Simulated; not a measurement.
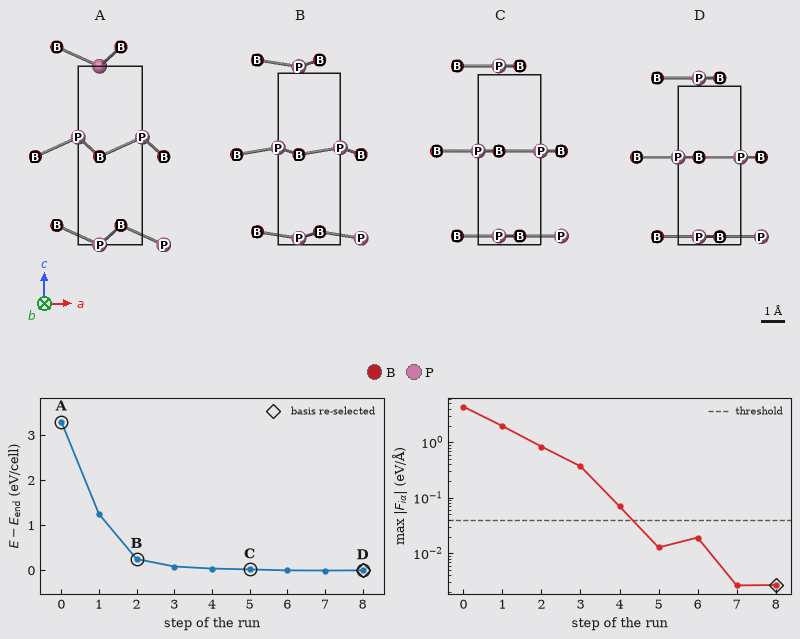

Frames of a relaxation of solid BP (a generated structure, set up in P3m1) (coarse preliminary run), marked on the history of the run. A ball-and-stick model of the cell of the calculation, seen along the b axis.

All numbers below come from DFT PBE+D3(BJ), scalar-relativistic, plane waves, PAW.

The input:
```yaml
crystal:
  lattice:
    - [3.29075522, 0.0, 0.0]
    - [-1.64537761, 2.84987761, 0.0]
    - [0.0, 0.0, 7.9269018]
  atoms:
    - { symbol: B, position: [0.66666667, 0.33333333, 0.10829589] }
    - { symbol: B, position: [0.33333333, 0.66666667, 0.49432313] }
    - { symbol: P, position: [0.33333333, 0.66666667, 0.0] }
    - { symbol: P, position: [0.0, 0.0, 0.60261902] }
basis:
  ecutwfc: 420
kpoints:
  mp_grid: { grid: [6, 6, 2] }
hamiltonian:
  xc: pbe
  dispersion: d3bj
scf:
  occupations: { method: gaussian, width: 0.1 }
  lower_state_search: "off"
output:
  forces: true
  stress: true
  eigenvalues: true
relax:
  adjacent_minimum: "off"
  f_tol: 0.04
  max_steps: 70
  cell: { stress_tol: 0.4 }
```

Run as
```bash
dft run input.yaml --threads 1 --pin off --max-ram 2048MiB --backend cpu --events-out ev --progress --plain --runs-dir out
```

Question: What happens along the run?

Answer: The largest moves relative to the cell, 0.40 Å, are those of B1 and B2. B2 goes along +c. Largest moves by element: B 0.40 Å, P 0.36 Å. The drawn cell changes as follows: a = b 3.291 → 3.200 Å (−2.8 %), c 7.927 → 7.047 Å (−11.1 %); the volume changes by −16.0 %. Some distances before and after: B1–P3 2.085 → 1.847 Å. Bond angles that change, for instance: B1–P3–B1 104.2° → 120.0°, P3–B1–P3 104.2° → 120.0°. The space group (tolerance 0.01 Å) goes from P3m1 (No. 156) to P-6m2 (No. 187). Over 7 accepted moves (8 points after the start) the energy falls by 3.301 eV per cell of the calculation. The largest force component goes from 4.4 to 0.0027 eV/Å. Pressure: −15.72 GPa at the start and −0.07 GPa at the end. The SCF was repeated once at an unchanged geometry on a basis and grid sized afresh for the cell, which shifted the energy by 2.8 meV per cell of the calculation at most. The run took 17 s on 1 thread of Arm Neoverse V1, on a shared host, peak memory 0.31 GiB. From step 0 to 2: P atoms move most (0.29 Å), volume −9.6 %, energy −3.049 eV per cell of the calculation. From step 2 to 5: B atoms move most (0.19 Å), volume −0.2 %, energy −0.231 eV per cell of the calculation. From step 5 to 8: volume −6.8 %, energy −21.3 meV per cell of the calculation.

| step | E − E(0), meV/atom | largest force component, eV/Å | pressure, GPa | volume, Å³/atom | note |
| --- | --- | --- | --- | --- | --- |
| 0 | 0.00 | 4.3670 | -15.72 | 18.585 |  |
| 1 | -512.26 | 1.9566 | -14.37 | 18.631 |  |
| 2 | -762.17 | 0.8352 | -1.06 | 16.794 |  |
| 3 | -803.76 | 0.3688 | 0.45 | 17.034 |  |
| 4 | -815.10 | 0.0701 | -1.05 | 17.255 |  |
| 5 | -819.89 | 0.0127 | -0.43 | 16.754 |  |
| 6 | -825.25 | 0.0192 | 0.15 | 15.863 |  |
| 7 | -825.92 | 0.0026 | -0.02 | 15.619 |  |
| 8 | -825.21 | 0.0027 | -0.07 | 15.619 | same geometry, new basis |
